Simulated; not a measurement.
The input:

```
crystal:
  lattice:
    - [1.7480335842, 1.0092276604, 5.5641376776]
    - [-1.7480335842, 1.0092276604, 5.5641376776]
    - [0.0, -2.0184553208, 5.5641376776]
  atoms:
    - { symbol: Pt, position: [0.0, 0.0, 0.0] }
    - { symbol: S, position: [0.2577898882, 0.2577898882, 0.2577898882] }
    - { symbol: S, position: [0.7422101118, 0.7422101118, 0.7422101118] }
kpoints:
  mp_grid: { grid: [8, 8, 8] }
  band_path:
    path:
      - [0.0, 0.0, 0.0]
      - [0.5, 0.5, 0.5]
      - [0.8106532132, 0.1893467868, 0.5]
      - [0.5, -0.1893467868, 0.1893467868]
      - [0.5, 0.0, 0.0]
      - [0.3446733934, -0.3446733934, 0.0]
      - [0.6553266066, 0.0, 0.3446733934]
      - [0.5, 0.0, 0.5]
      - [0.125, 0.125, 0.25]
      - [0.2412713754, -0.2412713754, 0.0]
      - [0.25, 0.25, -0.5]
    npoints: 1
hamiltonian:
  xc: r2scan
scf:
  occupations: { method: fixed }
  n_extra_bands: 4
output:
  forces: true
  stress: true
  eigenvalues: true
```

What does the calculation give for the electronic structure?

There is a gap; over the k points computed it is 1.22 eV (indirect; the smallest direct gap is 1.45 eV). The upper group of valence states starts about 7.3 eV under the valence-band top, with a gap beneath it; it holds about 18 electrons a cell.

Spin-orbit coupling is left out, which matters for Pt.

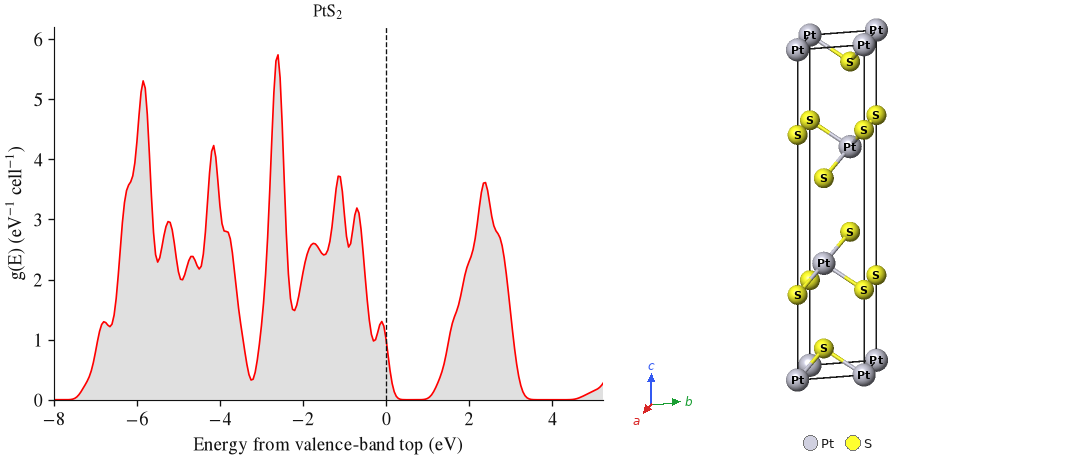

Density of states, beside the structure. Energies are counted from the top of the valence band. The curve is built from the levels of the k mesh with Gaussians 0.3 eV wide, which also blur the band edges.

Time and hardware: the r2SCAN single point behind this (3 atoms in its input) needed 2.9 s (wall time) on 4 threads (processor not recorded). The program was a development build.
